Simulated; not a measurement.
## Run report: AlGaN₂, GW calculation

The run: GW calculation of AlGaN₂ (P-4m2, 4 atoms in the cell). Method and program: G0W0 on HSE06, plane waves, PAW, no spin polarisation (unnamed code).

The structure was built on a prototype by a generator; it need not be a known phase. The geometry comes from this level: r2SCAN. It belongs to a series of runs on one base structure; here: starting point.

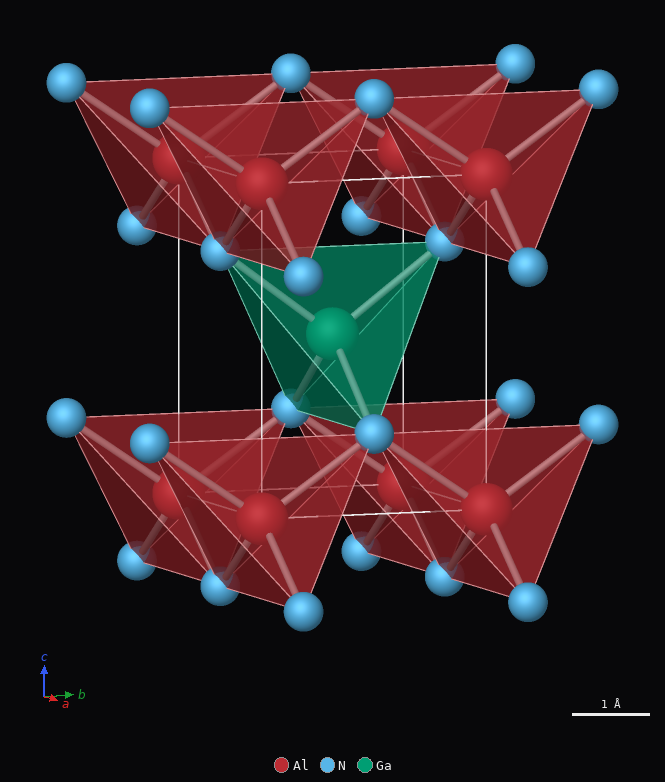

**Figure 1.** The input geometry (polyhedral view of the cell of the calculation, seen slightly off an axis; polyhedra are completed across the faces of the cell).

Results in brief:

| quantity | value |
| --- | --- |
| outcome | converged |
| space group (tolerance 0.01 Å) | P-4m2 (115) |
| electrons treated | 26 |
| free energy | −5093.0211 eV |
| Fermi energy | 7.563 eV |
| gap on the k-point mesh | 4.18 eV |
| quasiparticle gap on the mesh | 4.85 eV |
| hardware | 2 threads of Intel Xeon @ 2.70GHz, 189 GiB of memory available, shared host |
| wall time | 2.5 min (CPU time 3.9 min) |
| peak memory | 0.91 GiB |

Remarks:

The GW levels are not extrapolated in basis or mesh.

Input:
```yaml
crystal:
  lattice:
    - [3.1384692168, 0.0, 0.0]
    - [0.0, 3.1384692168, 0.0]
    - [0.0, 0.0, 4.422720723]
  atoms:
    - { symbol: Al, position: [0.0, 0.0, 0.0] }
    - { symbol: "N", position: [0.0, 0.5, 0.2390927587] }
    - { symbol: Ga, position: [0.5, 0.5, 0.5] }
    - { symbol: "N", position: [0.5, 0.0, 0.7609072413] }
kpoints:
  mp_grid: { grid: [4, 4, 4] }
hamiltonian:
  xc: hse06
scf:
  occupations: { method: fixed }
gw:
  n_empty_bands: 163
  ecut_chi: 140
  qp_bands: [v2, c2]
  qp_kpoints: band_edges
  screening: { model: contour_deformation }
```

Launch command:
```bash
dft run input.yaml --threads 2 --pin off --max-ram 3686MiB --backend cpu --events-out ev --progress --plain --runs-dir out
```

What the program printed:
```
Engine: dft, x86_64-unknown-linux-gnu
Pseudopotentials: kind: paw
Pseudopotential: Al, paw, valence charge 3, recommended cutoff 420 eV (normal), Al.paw
Pseudopotential: N, paw, valence charge 5, recommended cutoff 420 eV (normal), N.paw
Pseudopotential: Ga, paw, valence charge 13, recommended cutoff 420 eV (normal), Ga.paw
Functional definition: HSE06
  parameter a = 0.25
  parameter omega = 0.11/bohr
  exchange = pbe_x - a*pbe_x_sr(omega) + a*exact_x_sr(omega)
  correlation = pbe_c
davidson cushion auto → on  (no smearing: the cushion is to keep the highest requested band from converging to the state above it; pin scf.eigensolver.cushion to override)
Crystal: 4 atoms, lattice volume = 43.564 Å³
Basis set: ecut = 420 eV, 855 PW (Γ)
Bands: 17, of which v1, the nominal top of the filled ones, is band 13 counted from 1 (12 counted from 0)
Symmetry: 8 space group operations
Space group: P-4m2 (ITA 115), of the structure as read, at distance tolerance 3.5e-5 Å
k-points: 18 of 64 (time reversal used)
Non-local potential: Al, projectors of the file, l = 0: 2, l = 1: 2, l = 2: 1
Non-local potential: N, projectors of the file, l = 0: 2, l = 1: 2, l = 2: 1
Non-local potential: Ga, projectors of the file, l = 0: 2, l = 1: 2, l = 2: 3, l = 3: 1
PAW form: soft (Blöchl's): semilocal exchange-correlation on the pseudo side does not see the compensation charge
PAW frozen core: Al, regenerated for the run's functional, and the local potential with it (the file was generated under x = pbe(κ = 0.804, μ = 0.2195149727645171), c = pbe(β = 0.06672455060314922))
PAW frozen core: N, regenerated for the run's functional, and the local potential with it (the file was generated under x = pbe(κ = 0.804, μ = 0.2195149727645171), c = pbe(β = 0.06672455060314922))
PAW frozen core: Ga, regenerated for the run's functional, and the local potential with it (the file was generated under x = pbe(κ = 0.804, μ = 0.2195149727645171), c = pbe(β = 0.06672455060314922))
PAW one-centre angular grid: Al, 110 points (default); XC on 64 Gauss nodes
PAW one-centre angular grid: N, 110 points (default); XC on 64 Gauss nodes
PAW one-centre angular grid: Ga, 590 points (default); XC on 64 Gauss nodes
Initial density: superposition of atomic densities (neutral atoms: chi_scale 0, normalization atom), corrected by the library's trained network
Initial wavefunctions: pseudopotential atomic-orbital guess
Functional: x = pbe(κ = 0.804, μ = 0.2195149727645171), c = pbe(β = 0.06672455060314922), warm-up for x = pbe(κ = 0.804, μ = 0.2195149727645171) + 0.25 (exact − pbe) at short range (hse, ω = 0.20786987370883472 Å⁻¹), c = pbe(β = 0.06672455060314922); HSE06 as pw.x's `hse` composes it (authors' and Libxc's form: `xc: wpbeh`)
SCF iter   1: F=—  HF=-5092.055845 eV  |F-HF|=—  |Δ(HF+E_count)|=         —  Δρ=1.80e-3  dr2=1.13e-3  ethr=1.77e-3  ⟨swp⟩=7.9  Hψ=1533  notcnv=0
preconditioner: auto → none  [insulator: Δε(μ)=2.849 eV  Ē_g=15.698 eV  n_scr=14 (ndim 8)  ℏωp=28.7 eV  f_vac=0.000]
SCF iter   2: F=-5092.056423 eV  HF=-5092.056523 eV  |F-HF|=1.00e-4  |Δ(HF+E_count)|=   6.78e-4  Δρ=1.10e-3  dr2=2.87e-4  ethr=4.36e-6  ⟨swp⟩=5.2  Hψ=1197  notcnv=0  defer=4
SCF 1 stopped early in 2 iterations: F = -5092.056423 eV  dr2 = 2.87e-4
  greatest PAW one-centre occupation: 0.995 electrons in one spin orbital (limit 2), on the Ga atom at site 2 (counted from 0), in its partial waves of l = 2
Initial density: handed on by an earlier stage of this run
Initial wavefunctions: those handed on with the density
Functional: x = pbe(κ = 0.804, μ = 0.2195149727645171) + 0.25 (exact − pbe) at short range (hse, ω = 0.20786987370883472 Å⁻¹), c = pbe(β = 0.06672455060314922); HSE06 as pw.x's `hse` composes it (authors' and Libxc's form: `xc: wpbeh`)
Exchange kernel: α = 0.2500, screened, ω = 0.2079 Å⁻¹, Wigner–Seitz truncation, v(0) = 1008.3269 eV·Å³, q-mesh 4×4×4, nearest image of the exchange supercell L = 12.55 Å, pair-density grid 15×15×24, without the augmentation charges, whose exchange is taken in its separable form by FFT convolution over the k-point mesh (sized by the pseudopotential files, 24×24×30 at the most), smooth part of the exact exchange by density-matrix convolution
Frozen-core exchange: fock
SCF iter   1: F=—  HF=-5093.027024 eV  |F-HF|=—  |Δ(HF+E_count)|=         —  Δρ=1.35e-2  dr2=3.20e-2  ethr=1.10e-5  ⟨swp⟩=7.6  Hψ=1484  notcnv=0
preconditioner: auto → none  [insulator: Δε(μ)=4.130 eV  Ē_g=18.445 eV  n_scr=14 (ndim 8)  ℏωp=28.7 eV  f_vac=0.000]
SCF iter   2: F=—  HF=-5093.011746 eV  |F-HF|=—  |Δ(HF+E_count)|=   1.53e-2  Δρ=3.64e-3  dr2=4.28e-3  ethr=1.10e-5  ⟨swp⟩=4.1  Hψ=1152  notcnv=0
SCF iter   3: F=—  HF=-5093.021649 eV  |F-HF|=—  |Δ(HF+E_count)|=   9.90e-3  Δρ=3.33e-3  dr2=1.96e-3  ethr=1.10e-5  ⟨swp⟩=4.0  Hψ=1051  notcnv=0
SCF iter   4: F=—  HF=-5093.021211 eV  |F-HF|=—  |Δ(HF+E_count)|=   4.38e-4  Δρ=1.16e-3  dr2=3.22e-4  ethr=7.09e-6  ⟨swp⟩=2.0  Hψ=684  notcnv=0
SCF iter   5: F=—  HF=-5093.021203 eV  |F-HF|=—  |Δ(HF+E_count)|=   7.43e-6  Δρ=2.18e-4  dr2=3.19e-5  ethr=8.01e-7  ⟨swp⟩=3.4  Hψ=900  notcnv=0
SCF iter   6: F=-5093.021353 eV  HF=-5093.021363 eV  |F-HF|=1.03e-5  |Δ(HF+E_count)|=   1.60e-4  Δρ=1.63e-4  dr2=5.14e-6  ethr=8.10e-8  ⟨swp⟩=4.4  Hψ=1162  notcnv=0  defer=1
SCF 2 stopped early in 6 iterations: F = -5093.021353 eV  dr2 = 5.14e-6
  greatest PAW one-centre occupation: 0.996 electrons in one spin orbital (limit 2), on the Ga atom at site 2 (counted from 0), in its partial waves of l = 2
hybrid outer 1: dexx = +1.175e-2 eV, tail = 5.68e-5 eV
Exchange kernel: α = 0.2500, screened, ω = 0.2079 Å⁻¹, Wigner–Seitz truncation, v(0) = 1008.3269 eV·Å³, q-mesh 4×4×4, nearest image of the exchange supercell L = 12.55 Å, pair-density grid 15×15×24, without the augmentation charges, whose exchange is taken in its separable form by FFT convolution over the k-point mesh (sized by the pseudopotential files, 24×24×30 at the most), smooth part of the exact exchange by density-matrix convolution
Frozen-core exchange: fock
SCF iter   1: F=—  HF=-5093.021059 eV  |F-HF|=—  |Δ(HF+E_count)|=         —  Δρ=6.90e-5  dr2=2.44e-6  ethr=1.09e-6  ⟨swp⟩=3.1  Hψ=720  notcnv=0
preconditioner: auto → none  [insulator: Δε(μ)=4.176 eV  Ē_g=18.331 eV  n_scr=14 (ndim 8)  ℏωp=28.7 eV  f_vac=0.000]
iter 2 solved again at ethr=1.30e-10 eV; its pass at ethr=8.50e-9 eV (dr2=3.39e-8 eV) is discarded
SCF iter   2: F=—  HF=-5093.021061 eV  |F-HF|=—  |Δ(HF+E_count)|=   1.42e-6  Δρ=1.53e-5  dr2=1.18e-7  ethr=1.30e-10  ⟨swp⟩=3.0  Hψ=1906  notcnv=0  defer=3
SCF iter   3: F=—  HF=-5093.021062 eV  |F-HF|=—  |Δ(HF+E_count)|=   1.04e-6  Δρ=2.15e-5  dr2=1.12e-7  ethr=1.30e-10  ⟨swp⟩=4.6  Hψ=1277  notcnv=0  defer=2
SCF iter   4: F=-5093.021062 eV  HF=-5093.021062 eV  |F-HF|=4.92e-8  |Δ(HF+E_count)|=   6.44e-8  Δρ=5.34e-6  dr2=1.19e-8  ethr=1.30e-10  ⟨swp⟩=3.8  Hψ=988  notcnv=0
SCF 3 converged in 4 iterations: F = -5093.021062 eV  dr2 = 1.19e-8
```

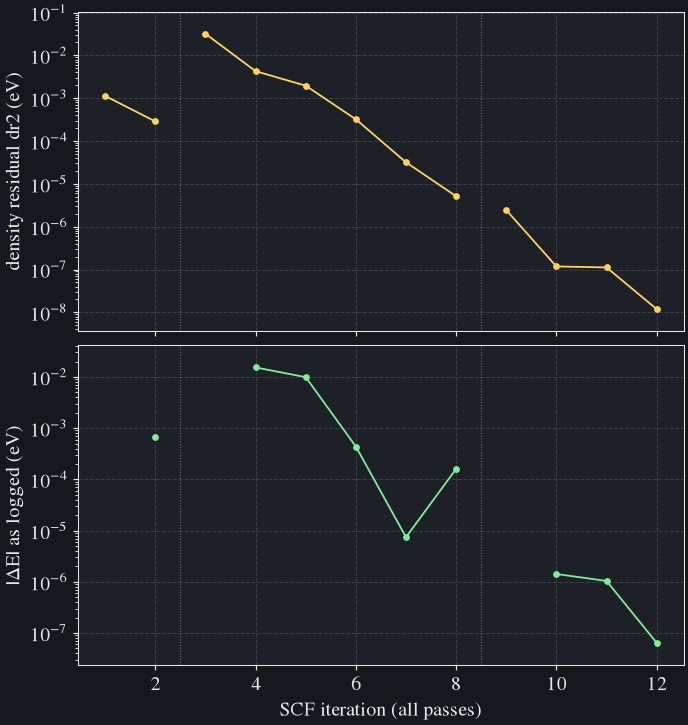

**Figure 2.** Convergence of the self-consistent field: density residual dr2 and size of the energy change against the SCF iteration. The run starts with a semilocal functional; after that each stretch between dotted lines is one SCF of the hybrid functional between two exact rebuilds of the exchange operator by the outer loop. Early passes are stopped at a loose threshold. The passes take 2, 6 and 4 iterations.

```
hybrid outer 2: dexx = +1.054e-6 eV, tail = 1.58e-7 eV, Δε = 7.97e-3 eV (about 5.40e-4 eV left of the loop's levels)
NSCF: frozen V_eff on 18 k-points
Exchange-term sweep: 0 of 18 (spin, k) points
Exchange-term sweep: 1 of 18 (spin, k) points
Exchange-term sweep: 2 of 18 (spin, k) points
Exchange-term sweep: 3 of 18 (spin, k) points
Exchange-term sweep: 4 of 18 (spin, k) points
Exchange-term sweep: 5 of 18 (spin, k) points
Exchange-term sweep: 6 of 18 (spin, k) points
Exchange-term sweep: 7 of 18 (spin, k) points
Exchange-term sweep: 8 of 18 (spin, k) points
Exchange-term sweep: 9 of 18 (spin, k) points
Exchange-term sweep: 10 of 18 (spin, k) points
Exchange-term sweep: 11 of 18 (spin, k) points
Exchange-term sweep: 12 of 18 (spin, k) points
Exchange-term sweep: 13 of 18 (spin, k) points
Exchange-term sweep: 14 of 18 (spin, k) points
Exchange-term sweep: 15 of 18 (spin, k) points
Exchange-term sweep: 16 of 18 (spin, k) points
Exchange-term sweep: 17 of 18 (spin, k) points
Exchange-term sweep: 18 of 18 (spin, k) points
G₀W₀ screening: q 1/18
G₀W₀ screening: q 2/18 (q-point 5)
G₀W₀ screening: q 3/18 (q-point 11)
G₀W₀ screening: q 4/18 (q-point 14)
G₀W₀ screening: q 5/18 (q-point 4)
G₀W₀ screening: q 6/18
G₀W₀ screening: q 7/18 (q-point 8)
G₀W₀ screening: q 8/18 (q-point 10)
G₀W₀ screening: q 9/18 (q-point 12)
G₀W₀ screening: q 10/18 (q-point 13)
G₀W₀ screening: q 11/18 (q-point 15)
G₀W₀ screening: q 12/18 (q-point 2)
G₀W₀ screening: q 13/18 (q-point 7)
G₀W₀ screening: q 14/18 (q-point 9)
G₀W₀ screening: q 15/18 (q-point 17)
G₀W₀ screening: q 16/18 (q-point 3)
G₀W₀ screening: q 17/18 (q-point 16)
G₀W₀ screening: q 18/18
G₀W₀ self-energy: k 1/7
G₀W₀ self-energy: k 2/7
G₀W₀ self-energy: k 3/7
G₀W₀ self-energy: k 4/7
G₀W₀ self-energy: k 5/7
G₀W₀ self-energy: k 6/7
G₀W₀ self-energy: k 7/7
hybrid SCF converged: 2 outer / 10 inner (+2 warm-up), last move |dexx| = 1.05e-6 eV, tail = 1.58e-7 eV
Stability not checked: this state was not tested for a lower state beside it, because the functional holds exact exchange (a hybrid, or Hartree-Fock), whose exchange loop this test does not read (fock_operator; see scf.lower_state_search)
Free energy (F): -5093.021062 eV
Frozen-core exchange: fock
Harris-Foulkes:  -5093.021062 eV  (|F-HF|=4.92e-8)
Internal energy: -5093.021062 eV  (E = F + TS)
E sigma→0 (E₀):  -5093.021062 eV
Fermi energy:    7.563241 eV
--- Per-component energies (eV) ---
  E_band       = -50.056980
  E_kinetic    = 406.922835
  E_local      = -2469.783491  (includes V_loc(G=0)·N_el)
  E_nonlocal   = 529.053830
  E_hartree    = 1122.944637
  E_xc         = -186.212492
  E_vxc        = -194.148179  (∫ρ·V_xc dr)
  E_exx        = -79.943074  (= α·E_x^exact, valence–valence)
  E_paw        = -2682.607977  (= ΣΔE_a)
  E_vpaw       = -408.104656  (= ΣTr[D̂ρ^β])
  E_aug_tail   = 0.000121  (compensation charges beyond the density's cutoff)
  E_ewald      = -1733.418556
  E_core_change = 0.023105  (= ΣΔE_core)
  E_smearing   = -0.000000  (= −TS)
  E_closure    = -0.000000  (closes the sum)
  Σ components = -5093.021062   (vs F -5093.021062, Δ=-9.09e-13)
--- Band table (eV; the first three rows and the last of 18) ---
  k-point 0: bands = ["-9.4266", "-8.4566", "-7.6258", "-7.6258", "-7.5564", "-7.4230", "-5.6982", "1.6107", "5.0394", "5.0394", "7.3651", "7.5632", "7.5632", "11.7397", "12.3009"]
  k-point 1: bands = ["-9.1981", "-8.4136", "-7.6288", "-7.6288", "-7.5489", "-7.4230", "-6.2831", "2.3500", "5.3248", "5.3248", "6.2170", "7.1549", "7.1549", "12.7603", "13.3339"]
  k-point 2: bands = ["-8.9308", "-8.2769", "-7.6319", "-7.6319", "-7.5161", "-7.4229", "-6.9884", "3.4943", "4.8298", "5.8493", "5.8493", "6.5118", "6.5118", "14.1556", "14.3841"]
  k-point 17: bands = ["-8.4387", "-8.4387", "-7.6031", "-7.4730", "-7.4364", "-5.4705", "-5.4705", "2.1180", "2.8237", "3.3510", "3.9640", "4.1666", "4.1666", "15.0996", "15.0996"]
  guard bands above this table: 2 of the run's 17 bands. The solve was not asked for them (output.publish_guard_bands: true or output.eigenvalues: true publishes all)
--- G₀W₀: contour deformation, 6 samples at zero and on the imaginary axis and 1 off it, 64 q-points, 163 empty bands' worth ---
  eigenvalues of the whole cell's RPA ε∞ on this k-mesh (on a slab, of 1 + 4πα/V) = 4.0698, 4.3290, 4.3290; static W/v taken at q = 0 is 0.233723
  bands read: the sum over 176 bands ends inside a degenerate multiplet in 2 slots, whose members it reads at an even weight; the widest, k=16: bands 176 to 177 (counted from 1) at 1/2 each
  gw.qp_kpoints: band_edges: 7 of 18 stored k-points solved, in 1 pass; an edge of the gap read off the rows below is read off those points alone
    valence top: of the k-points left out ik 7 came nearest to being solved in a further pass, in band 13 (counted from 1, as in the quasiparticle table): it holds the edge there only if its correction is more favourable than any solved in that band by at least 0.622 eV; those differ by 0.105 eV
    conduction bottom: of the k-points left out ik 16 came nearest to being solved in a further pass, in band 14 (counted from 1, as in the quasiparticle table): it holds the edge there only if its correction is more favourable than any solved in that band by at least 1.426 eV; those differ by 0.319 eV
    ik  band        ε_KS         Σx   Σc(E_QP)       V_xc       Z   E_QP_lin       E_QP  E_QP is
     0    12      7.5632   -22.8139     2.8713   -19.7328  0.8031     7.3532     7.3535  root
     0    13      7.5632   -22.8139     2.8713   -19.7328  0.8031     7.3532     7.3535  root
     0    14     11.7397   -10.2138    -3.8157   -14.4924  0.8330    12.2038    12.2026  root
     0    15     12.3009    -7.7021    -3.7811   -11.7598  0.8449    12.5780    12.5775  root
     1    12      7.1549   -22.5488     2.9187   -19.3924  0.8023     6.9168     6.9172  root
     1    13      7.1549   -22.5488     2.9187   -19.3924  0.8023     6.9168     6.9172  root
     1    14     12.7603    -8.2705    -3.9229   -12.5352  0.8397    13.1029    13.1022  root
     1    15     13.3339    -9.7263    -3.9475   -14.1317  0.8273    13.7932    13.7918  root
     3    12      6.5841   -21.8666     2.9209   -18.6840  0.8012     6.3219     6.3224  root
     3    13      7.4177   -22.6895     2.8872   -19.5871  0.8025     7.2021     7.2025  root
     3    14     13.6630    -9.2066    -4.0364   -13.6663  0.8313    14.0875    14.0864  root
     3    15     14.2232    -8.5861    -4.0977   -13.0939  0.8305    14.6344    14.6333  root
     4    12      7.1051   -22.3183     2.8782   -19.2145  0.8024     6.8791     6.8795  root
     4    13      7.1583   -22.5388     2.9119   -19.3941  0.8020     6.9251     6.9255  root
     4    14     14.0919    -9.8205    -4.1979   -14.5013  0.8273    14.5764    14.5749  root
     4    15     14.7147    -7.4227    -4.2250   -11.9948  0.8341    15.0626    15.0617  root
     8    12      6.9314   -22.4310     2.8719   -19.3263  0.8023     6.6982     6.6986  root
     8    13      7.0025   -22.3925     2.8429   -19.3056  0.8023     6.7580     6.7584  root
     8    14     14.3142    -9.4904    -4.3211   -14.2901  0.8379    14.7941    14.7927  root
     8    15     15.5988    -8.0096    -4.3493   -12.7913  0.8367    16.0325    16.0312  root
    11    12      6.5563   -21.9444     2.9714   -18.7227  0.8001     6.3056     6.3061  root
    11    13      6.8884   -22.4388     2.9368   -19.2637  0.8016     6.6496     6.6500  root
    11    14     16.2121   -10.1136    -4.7197   -15.3975  0.8106    16.7791    16.7764  root
    11    15     16.5891    -7.4324    -4.5214   -12.2981  0.8232    16.9344    16.9333  root
    15    12      5.1338   -21.1581     3.1645   -17.6802  0.7943     4.8195     4.8204  root
    15    13      5.1737   -21.0801     3.0212   -17.7437  0.7967     4.8576     4.8585  root
    15    14     12.0513    -6.9559    -3.7872   -10.9881  0.8482    12.2966    12.2962  root
    15    15     12.0513    -6.9559    -3.7872   -10.9881  0.8482    12.2966    12.2962  root
```

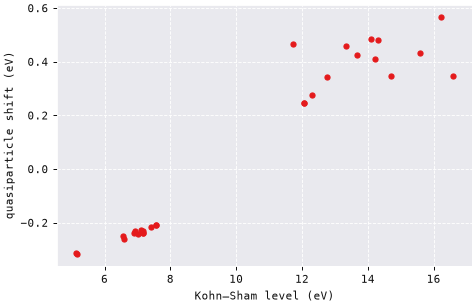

**Figure 3.** Quasiparticle corrections (linearised) against the Kohn–Sham levels, for the bands and k-points computed. On this mesh the gap goes from 4.18 to 4.85 eV.

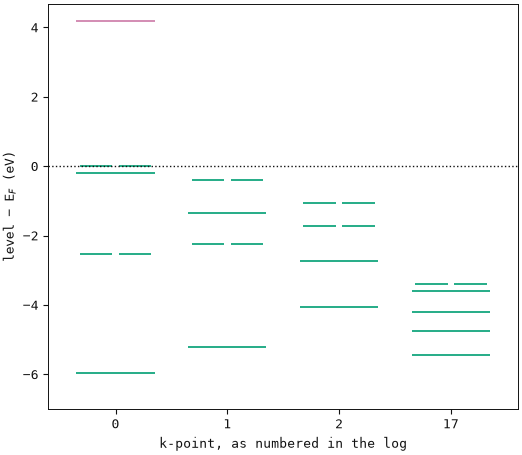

**Figure 4.** Kohn–Sham levels near the Fermi level (dotted) at the few k-points that the log prints; levels within 0.02 eV of each other stand side by side. Among these points the highest filled and lowest empty levels are 4.18 eV apart, which is the gap on the mesh.
